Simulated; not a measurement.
Run report: CF3, single-point calculation

System: CF3 (molecule in a box, 4 atoms in the cell).
Method: DFT PBE+D3(BJ), scalar-relativistic, plane waves, PAW, spin-polarised.

The structure derives from an entry of the Crystallography Open Database. It belongs to a series of runs on one base structure; here: the molecular layer at its places in the relaxed adsorbed structure. Figures and captions count atoms from 1; the log counts them from 0 in places.

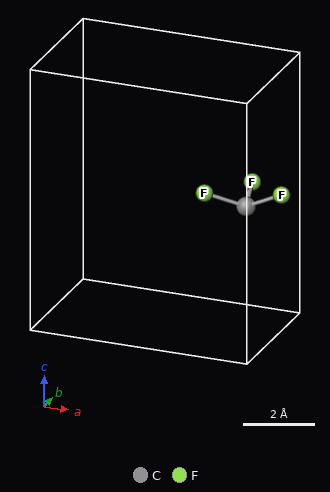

**Figure 1.** The structure (ball-and-stick view of the cell of the calculation, with the vacuum cut short, seen slightly off an axis). Near neighbours in the crystal (not all of them lie inside the picture): C has 3 F at 1.35 Å; F has 1 C at 1.35 Å.

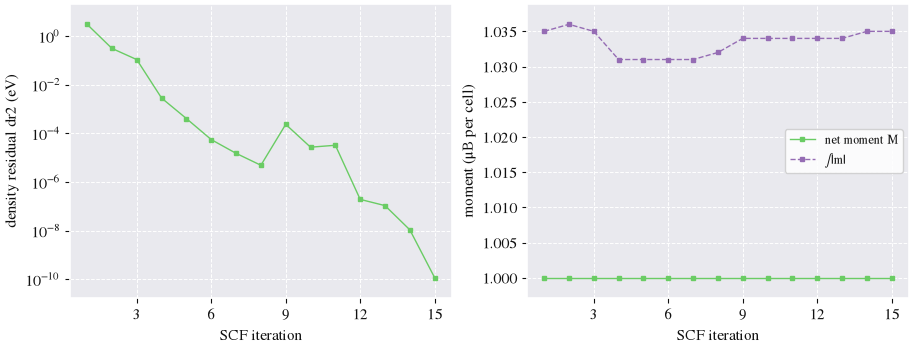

**Figure 2.** Convergence of the self-consistent field: density residual dr2 and magnetic moment against the SCF iteration. The residual comes down, with one marked jump up, by a factor of about 50, at step 9. The net moment stays at 1.0 μB per cell.

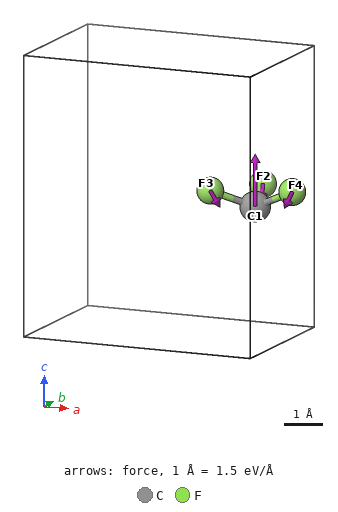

**Figure 3.** Forces on the atoms as pink arrows (ball-and-stick view of the cell of the calculation, with the vacuum cut short, seen slightly off an axis; atoms are numbered from 1 in the order of the input). The largest act on C1 (2.11 eV/Å); all 3 F atoms (0.82 eV/Å). The geometry is not a stationary point of this energy.

The input and output of the run follow.

The input
```yaml
crystal:
  lattice:
    - [8.0601468097, 0.0, 0.0]
    - [-4.0300734049, 6.9802918954, 0.0]
    - [0.0, 0.0, 25.6280632356]
  atoms:
    - { symbol: C, position: [0.8333333333, 0.6666666667, 0.6920118354], spin: 1.0 }
    - { symbol: F, position: [0.8246609287, 0.8192156682, 0.7103334957] }
    - { symbol: F, position: [0.6807843318, 0.5054452605, 0.7103334957] }
    - { symbol: F, position: [0.9945547395, 0.6753390713, 0.7103334957] }
basis:
  ecutwfc: 420
kpoints:
  mp_grid: { grid: [3, 3, 1] }
hamiltonian:
  xc: pbe
  dispersion: d3bj
scf:
  occupations: { method: gaussian, width: 0.1 }
output:
  forces: true
  eigenvalues: true
  populations: true
  write_density: true
  volumetric_format: npy
magnetization:
  spin_polarized: true
efield:
  axis: 3
  dipole_correction: true
  ramp_width: 0.04
```

Launch command:
```bash
dft run input.yaml --threads 8 --pin off --max-ram 20480MiB --backend cpu --events-out ev --progress --plain --runs-dir out
```

What the program printed
```
Engine: dft, x86_64-unknown-linux-gnu
Pseudopotentials: kind: paw
Pseudopotential: C, paw, valence charge 4, recommended cutoff 420 eV (normal), C.paw
Pseudopotential: F, paw, valence charge 7, recommended cutoff 420 eV (normal), F.paw
Functional definition: PBE
  parameter kappa = 0.804
  parameter beta = 0.06672455060314922
  exchange = pbe_x(kappa = kappa, mu = beta*pi^2/3)
  correlation = pbe_c(beta = beta)
Crystal: 4 atoms, lattice volume = 1441.891 Å³
Basis set: ecut = 420 eV, 28327 PW (Γ), exchange–correlation on 108×108×360 points (8 copies of the dense FFT grid, shifted against one another)
Bands: 17, of which v1, the nominal top of the filled ones, is band 13 counted from 1 (12 counted from 0)
Symmetry: 3 space group operations
k-points: 3 of 9 (time reversal used)
Non-local potential: C, projectors of the file, l = 0: 2, l = 1: 2, l = 2: 1
Non-local potential: F, projectors of the file, l = 0: 2, l = 1: 2, l = 2: 1
PAW form: soft (Blöchl's): semilocal exchange-correlation on the pseudo side does not see the compensation charge
PAW one-centre angular grid: C, 110 points (default); XC on 64 Gauss nodes
PAW one-centre angular grid: F, 110 points (default); XC on 64 Gauss nodes
Initial density: superposition of atomic densities (neutral atoms: chi_scale 0, normalization atom)
Starting moments: Σ|m| = 1 μB on 1 of 4 sites
Initial wavefunctions: pseudopotential atomic-orbital guess
Functional: x = pbe(κ = 0.804, μ = 0.2195149727645171), c = pbe(β = 0.06672455060314922)
SCF iter   1: F=—  HF=-2672.976648 eV  |F-HF|=—  |Δ(HF+E_count)|=         —  Δρ=1.22e-2 (↑1.22e-2 ↓9.50e-3)  dr2=3.04e0  dr2_m=3.43e-1  M=1.000 μB ∫|m|=1.035 μB  β_m=0.30  ethr=3.10e-3  p=-0.000 e·Å  D=-2.01e-7 V/Å  ΔV_dip=0.00 eV  dr2_dipole=2.48e-3  V_vac-E_F(+/−)=6.11/6.11 eV  ⟨swp⟩=6.5  Hψ=575  notcnv=0
efield: sawtooth ramp at fractional position 0.1812 (placed from the atoms, in the widest stretch of the axis that holds none; the zero of the levels goes with the place), width 0.0400; the density the first Hamiltonian is built on has a dipole p = -0.000 e·Å; the dipole correction subtracts the counter field D = -2.01e-7 V/Å, which shifts the + side's vacuum level by +0.00 eV against the − side's; the planar-averaged density in the ramp window peaks in size at 2.9e-7 e/Å³
preconditioner: auto → Resta (q_TF=auto, 1.388 Å⁻¹)  ε∞=1.1  [insulator: Δε(μ)=0.951 eV  Ē_g=13.147 eV  σ=0.100 eV  W_gap=1.00  n_scr=64 (ndim 8)  ℏωp=4.3 eV  f_vac=0.925  D(μ)=0.00/eV (n_scr^D=0)  ε∞_Penn≈1.1  vacuum switching on, ρ_ref=1.3e-2 e/Å³]
spin=Collinear: Resta preconditioning applied to the charge; magnetization (m = ρ↑ − ρ↓) channel mixes plain (no charge-response kernel on spin).
SCF iter   2: F=—  HF=-2672.361134 eV  |F-HF|=—  |Δ(HF+E_count)|=   6.16e-1  Δρ=6.73e-3 (↑6.73e-3 ↓5.65e-3)  dr2=3.11e-1  dr2_m=1.87e-1  M=1.000 μB ∫|m|=1.036 μB  β_m=0.30  ethr=3.10e-3  p=-0.058 e·Å  D=-7.24e-3 V/Å  ΔV_dip=0.19 eV  dr2_dipole=4.71e-6  V_vac-E_F(+/−)=6.31/6.12 eV  ⟨swp⟩=3.0  Hψ=265  notcnv=0  κ⁻¹=1.0e0(r=1)
SCF iter   3: F=—  HF=-2672.414120 eV  |F-HF|=—  |Δ(HF+E_count)|=   5.30e-2  Δρ=4.41e-3 (↑4.41e-3 ↓3.98e-3)  dr2=1.08e-1  dr2_m=1.02e-1  M=1.000 μB ∫|m|=1.035 μB  β_m=0.30  ethr=1.24e-3  p=-0.061 e·Å  D=-7.62e-3 V/Å  ΔV_dip=0.20 eV  dr2_dipole=3.67e-8  V_vac-E_F(+/−)=6.15/5.95 eV  ⟨swp⟩=1.5  Hψ=159  notcnv=0  κ⁻¹=1.6e-2(r=2)
SCF iter   4: F=—  HF=-2672.456809 eV  |F-HF|=—  |Δ(HF+E_count)|=   4.27e-2  Δρ=2.12e-3 (↑2.00e-3 ↓2.12e-3)  dr2=2.83e-3  dr2_m=5.40e-2  M=1.000 μB ∫|m|=1.031 μB  β_m=0.30  ethr=4.30e-4  p=-0.062 e·Å  D=-7.74e-3 V/Å  ΔV_dip=0.20 eV  dr2_dipole=8.61e-6  V_vac-E_F(+/−)=5.91/5.72 eV  ⟨swp⟩=2.2  Hψ=164  notcnv=0  κ⁻¹=1.9e-4(r=3)
SCF iter   5: F=—  HF=-2672.485787 eV  |F-HF|=—  |Δ(HF+E_count)|=   2.90e-2  Δρ=1.53e-3 (↑1.53e-3 ↓1.51e-3)  dr2=4.06e-4  dr2_m=3.02e-2  M=1.000 μB ∫|m|=1.031 μB  β_m=0.30  ethr=1.13e-5  p=-0.068 e·Å  D=-8.53e-3 V/Å  ΔV_dip=0.22 eV  dr2_dipole=1.25e-6  V_vac-E_F(+/−)=5.94/5.72 eV  ⟨swp⟩=2.0  Hψ=180  notcnv=0  κ⁻¹=1.1e-4(r=4)
SCF iter   6: F=—  HF=-2672.502293 eV  |F-HF|=—  |Δ(HF+E_count)|=   1.65e-2  Δρ=1.14e-3 (↑1.14e-3 ↓1.13e-3)  dr2=5.55e-5  dr2_m=1.70e-2  M=1.000 μB ∫|m|=1.031 μB  β_m=0.30  ethr=1.62e-6  p=-0.071 e·Å  D=-8.90e-3 V/Å  ΔV_dip=0.23 eV  dr2_dipole=1.80e-7  V_vac-E_F(+/−)=5.93/5.70 eV  ⟨swp⟩=2.5  Hψ=183  notcnv=0  κ⁻¹=7.4e-6(r=5)
SCF iter   7: F=—  HF=-2672.511742 eV  |F-HF|=—  |Δ(HF+E_count)|=   9.45e-3  Δρ=8.55e-4 (↑8.55e-4 ↓8.50e-4)  dr2=1.51e-5  dr2_m=9.60e-3  M=1.000 μB ∫|m|=1.031 μB  β_m=0.30  ethr=2.22e-7  p=-0.072 e·Å  D=-9.10e-3 V/Å  ΔV_dip=0.23 eV  dr2_dipole=9.48e-8  V_vac-E_F(+/−)=5.91/5.68 eV  ⟨swp⟩=3.0  Hψ=219  notcnv=0  κ⁻¹=3.4e-7(r=6)
SCF iter   8: F=—  HF=-2672.517085 eV  |F-HF|=—  |Δ(HF+E_count)|=   5.34e-3  Δρ=6.45e-4 (↑6.38e-4 ↓6.45e-4)  dr2=4.88e-6  dr2_m=5.44e-3  M=1.000 μB ∫|m|=1.032 μB  β_m=1.20  ethr=6.04e-8  p=-0.074 e·Å  D=-9.24e-3 V/Å  ΔV_dip=0.24 eV  dr2_dipole=7.68e-8  V_vac-E_F(+/−)=5.90/5.66 eV  ⟨swp⟩=3.3  Hψ=271  notcnv=0
Mixer restart at iter 8: flushing history
spin-set hold released at iteration 8 (site moments contracting): the magnetisation degrees of freedom join the quasi-Newton model from the next iteration; the mixer history was flushed
SCF iter   9: F=—  HF=-2672.523844 eV  |F-HF|=—  |Δ(HF+E_count)|=   6.76e-3  Δρ=1.07e-4 (↑7.53e-5 ↓1.07e-4)  dr2=2.35e-4  dr2_m=6.05e-5  M=1.000 μB ∫|m|=1.034 μB  β_m=0.30  ethr=1.95e-8  p=-0.074 e·Å  D=-9.29e-3 V/Å  ΔV_dip=0.24 eV  dr2_dipole=2.96e-6  V_vac-E_F(+/−)=5.85/5.61 eV  ⟨swp⟩=4.5  Hψ=330  notcnv=0
density mixer auto → msr1: gapped (density of states about μ 0.04 of a free-electron gas's, 64 screened modes)
SCF iter  10: F=—  HF=-2672.523979 eV  |F-HF|=—  |Δ(HF+E_count)|=   1.35e-4  Δρ=7.06e-5 (↑3.72e-5 ↓7.06e-5)  dr2=2.70e-5  dr2_m=3.18e-5  M=1.000 μB ∫|m|=1.034 μB  β_m=0.48  ethr=1.95e-8  p=-0.076 e·Å  D=-9.54e-3 V/Å  ΔV_dip=0.24 eV  dr2_dipole=4.40e-7  V_vac-E_F(+/−)=5.86/5.61 eV  ⟨swp⟩=3.0  Hψ=264  notcnv=0  defer=2
SCF iter  11: F=—  HF=-2672.524152 eV  |F-HF|=—  |Δ(HF+E_count)|=   1.73e-4  Δρ=4.65e-5 (↑4.65e-5 ↓2.72e-5)  dr2=3.24e-5  dr2_m=1.03e-5  M=1.000 μB ∫|m|=1.034 μB  β_m=0.52  ethr=1.95e-8  p=-0.077 e·Å  D=-9.66e-3 V/Å  ΔV_dip=0.25 eV  dr2_dipole=1.49e-7  V_vac-E_F(+/−)=5.86/5.61 eV  ⟨swp⟩=3.0  Hψ=207  notcnv=0  defer=2
SCF iter  12: F=—  HF=-2672.524194 eV  |F-HF|=—  |Δ(HF+E_count)|=   4.28e-5  Δρ=1.39e-5 (↑1.39e-5 ↓1.37e-5)  dr2=1.93e-7  dr2_m=2.42e-6  M=1.000 μB ∫|m|=1.034 μB  β_m=0.69  ethr=1.95e-8  p=-0.078 e·Å  D=-9.74e-3 V/Å  ΔV_dip=0.25 eV  dr2_dipole=2.15e-10  V_vac-E_F(+/−)=5.86/5.61 eV  ⟨swp⟩=2.5  Hψ=183  notcnv=0  defer=2
SCF iter  13: F=—  HF=-2672.524199 eV  |F-HF|=—  |Δ(HF+E_count)|=   4.33e-6  Δρ=4.32e-6 (↑4.32e-6 ↓3.92e-6)  dr2=1.07e-7  dr2_m=1.98e-7  M=1.000 μB ∫|m|=1.034 μB  β_m=0.74  ethr=4.00e-10  p=-0.078 e·Å  D=-9.74e-3 V/Å  ΔV_dip=0.25 eV  dr2_dipole=1.27e-9  V_vac-E_F(+/−)=5.86/5.62 eV  ⟨swp⟩=11.8  Hψ=628  notcnv=0
iter 14 did not close the SCF: its close was put off for a magnetic moment that had not settled (scf_convergence_deferred on its scf_iter line)
SCF iter  14: F=-2672.524199 eV  HF=-2672.524199 eV  |F-HF|=4.89e-9  |Δ(HF+E_count)|=   1.15e-7  Δρ=9.13e-7 (↑7.56e-7 ↓9.13e-7)  dr2=1.08e-8  dr2_m=6.41e-9  M=1.000 μB ∫|m|=1.035 μB  β_m=0.71  ethr=4.00e-10  p=-0.077 e·Å  D=-9.72e-3 V/Å  ΔV_dip=0.25 eV  dr2_dipole=2.76e-11  V_vac-E_F(+/−)=5.86/5.62 eV  ⟨swp⟩=5.3  Hψ=445  notcnv=0
SCF iter  15: F=-2672.524199 eV  HF=-2672.524199 eV  |F-HF|=6.91e-11  |Δ(HF+E_count)|=  8.64e-11  Δρ=1.38e-7 (↑1.38e-7 ↓1.18e-7)  dr2=1.16e-10  dr2_m=1.67e-10  M=1.000 μB ∫|m|=1.035 μB  ethr=4.32e-11  p=-0.077 e·Å  D=-9.72e-3 V/Å  ΔV_dip=0.25 eV  dr2_dipole=6.58e-14  V_vac-E_F(+/−)=5.86/5.62 eV  ⟨swp⟩=2.5  Hψ=364  notcnv=0
SCF 1 converged in 15 iterations: F = -2672.524199 eV  dr2 = 1.16e-10
  greatest PAW one-centre occupation: 0.935 electrons in one spin orbital (limit 2), on the F atom at site 3 (counted from 0), in its partial waves of l = 0
SCF converged after 15 iterations
Magnetization: 1.0000 μB (13.0000 up, 12.0000 down)
Absolute magnetization: 1.0358 μB (∫|ρ↑−ρ↓|, with the PAW one-centre terms)
Spin contamination: 0.0015 ħ² per cell (⟨S²⟩ above its minimum at these occupations)
Per-site moments (μB) at R_I (Å): [(0.26490058780007064, 0.5569736480421981), (0.07232919376889965, 0.5569736480421981), (0.0723291937688997, 0.5569736480421986), (0.07232919376889979, 0.5569736480421988)]
Free energy (F): -2672.524199 eV
Harris-Foulkes:  -2672.524199 eV  (|F-HF|=6.91e-11)
Internal energy: -2672.524199 eV  (E = F + TS)
E sigma→0 (E₀):  -2672.524199 eV
Fermi energy:    -5.480337 eV
Dipole field:    D = -0.009721 V/Å  (p = -0.077460 e·Å, saw-weighted, corrected)
Work function:   Φ+ = 5.8644 eV   Φ− = 5.6153 eV
Levels:          The Fermi level and band energies are counted from a zero that moves with the ramp; work functions are not
--- Per-component energies (eV) ---
  E_band       = -425.950828
  E_kinetic    = 700.555634
  E_local      = -7901.902788  (includes V_loc(G=0)·N_el)
  E_nonlocal   = 245.751189
  E_hartree    = 3546.397518
  E_xc         = -282.602028
  E_vxc        = -359.987587  (∫ρ·V_xc dr)
  E_paw        = -699.389585  (= ΣΔE_a)
  E_vpaw       = -203.207602  (= ΣTr[D̂ρ^β])
  E_aug_tail   = 0.006136  (compensation charges beyond the density's cutoff)
  E_efield     = 0.000376  (sawtooth field / dipole correction)
  E_vefield    = 0.039551  (∫n·V_field dr)
  E_ewald      = 1718.693694
  E_disp       = -0.034347  (pairwise vdW)
  E_smearing   = -0.000000  (= −TS)
  E_closure    = -0.000000  (closes the sum)
  Σ components = -2672.524199   (vs F -2672.524199, Δ=0.00e0)
--- Forces (eV/Å), atoms counted from 1 ---
  atom   1  C      0.00000000    -0.00000000     2.11230436
  atom   2  F      0.22720558    -0.35331351    -0.70409785
  atom   3  F      0.19237569     0.37342256    -0.70409785
  atom   4  F     -0.41958126    -0.02010904    -0.70409785
  max |Σ_I F_I| component: 1.08e-5 eV/Å
--- Band table (eV; the first three rows and the last of 6) ---
  k-point 0 ↑: bands = ["-33.3203", "-31.1646", "-31.1646", "-17.5865", "-14.8686", "-14.8686", "-13.7251", "-11.5292", "-11.5292", "-10.6365", "-10.6365", "-10.0183", "-6.6782", "-0.4721", "0.1482", "0.3160", "0.8247"]
  k-point 1 ↑: bands = ["-33.3203", "-31.1646", "-31.1646", "-17.5864", "-14.8685", "-14.8684", "-13.7250", "-11.5294", "-11.5293", "-10.6373", "-10.6366", "-10.0178", "-6.6775", "-0.1519", "0.4803", "0.6529", "0.7519"]
  k-point 2 ↑: bands = ["-33.3203", "-31.1646", "-31.1645", "-17.5863", "-14.8685", "-14.8684", "-13.7250", "-11.5294", "-11.5294", "-10.6373", "-10.6372", "-10.0177", "-6.6772", "0.4398", "0.4559", "0.4839", "0.9814"]
  k-point 2 ↓: bands = ["-33.1254", "-30.9871", "-30.9871", "-17.2338", "-14.6418", "-14.6417", "-12.9621", "-11.3697", "-11.3697", "-10.4827", "-10.4827", "-9.9418", "-4.2811", "0.5588", "0.5740", "0.7860", "1.1880"]
--- Löwdin populations: 4 sites ---
  site symbol       q [e]    m [muB]
     0      C      3.2073     0.7303
     1      F      7.1907     0.0807
     2      F      7.1907     0.0807
     3      F      7.1907     0.0807
  spilling = 0.008827 (of n_electrons = 25.000000)
```

File populations.tsv
```
# site	symbol	l	j	q_up	q_dn
# orbitals = lowdin
# n_electrons = 25.000000
# spilling = 0.008827
0	C	0_2S	-	0.648857	0.378361
0	C	1_2P	-	1.319963	0.860126
1	F	0_2S	-	0.921688	0.919731
1	F	1_2P	-	2.713979	2.635273
2	F	0_2S	-	0.921688	0.919731
2	F	1_2P	-	2.713979	2.635273
3	F	0_2S	-	0.921688	0.919731
3	F	1_2P	-	2.713979	2.635273
```

Key numbers

```tsv
quantity	value
outcome	converged
electrons treated	25
free energy	−2672.5242 eV
Fermi energy	−5.480 eV
gap on the k-point mesh	2.39 eV
net moment of the cell	1.00 μB
integrated absolute moment	1.04 μB
largest force (length of the vector)	2.112 eV/Å
hardware	8 threads of AMD EPYC (Zen 5), 32 GiB of memory available, shared host
wall time	2.7 s (CPU time 19 s)
peak memory	1.7 GiB
```
